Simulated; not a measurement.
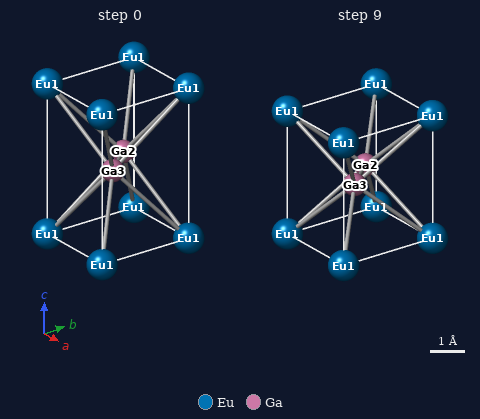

The structure of a crystal of EuGa$_{2}$ (a generated structure, set up in P6/mmm) before (left) and after (right) a relaxation, at one scale.

The picture is a ball-and-stick view of the cell of the calculation, seen slightly off an axis.

All numbers below come from DFT PBEsol, scalar-relativistic, plane waves, PAW.

Input file:
```yaml
crystal:
  lattice:
    - [4.3016554, 0.0, 0.0]
    - [-2.1508277, 3.72534286, 0.0]
    - [0.0, 0.0, 4.65766928]
  atoms:
    - { symbol: Eu, position: [0.0, 0.0, 0.0], spin: 7.44 }
    - { symbol: Ga, position: [0.3333333333, 0.6666666667, 0.5] }
    - { symbol: Ga, position: [0.6666666667, 0.3333333333, 0.5] }
basis:
  ecutwfc: 420
kpoints:
  mp_grid: { grid: [9, 9, 8] }
hamiltonian:
  xc: pbesol
scf:
  occupations: { method: gaussian, width: 0.05 }
  lower_state_search: "off"
output:
  forces: true
  stress: true
  eigenvalues: true
  populations: true
  hubbard: { sites: [{ species: Eu, l: f }] }
  write_density: true
  write_potential: true
  elf: true
  volumetric_format: npy
magnetization:
  spin_polarized: true
relax:
  adjacent_minimum: "off"
  f_tol: 0.005
  max_steps: 80
  cell: { stress_tol: 0.05 }
```

Command:
```bash
dft run input.yaml --threads 8 --pin off --max-ram 14336MiB --backend cpu --events-out ev --progress --plain --runs-dir out
```

Summarise the run.

Answer. After 6 accepted moves (9 points after the start) the energy has fallen by 41.5 meV per atom. All forces vanish by symmetry, so only the cell relaxes. The pressure goes from −3.81 to −0.04 GPa. The line search rejected the trial steps at points 6, 7 of the run, counted from 0. The SCF was repeated once at an unchanged geometry on a basis and grid sized afresh for the cell, which shifted the energy by 0.7 meV per atom at most. No atom moves by more than 0.005 Å relative to the cell. The drawn cell changes as follows: a = b 4.302 → 4.417 Å (+2.7 %), c 4.658 → 3.809 Å (−18.2 %); the volume changes by −13.8 %. Among the contacts that change: Eu1–Ga2 3.405 → 3.183 Å, Ga2–Ga3 2.484 → 2.550 Å. The space group stays P6/mmm (No. 191). The run took 42 s on 8 threads of Arm Neoverse V1, with other jobs on the host, peak memory 0.63 GiB.

Limits of the set-up: 4f states are treated without a Hubbard U.
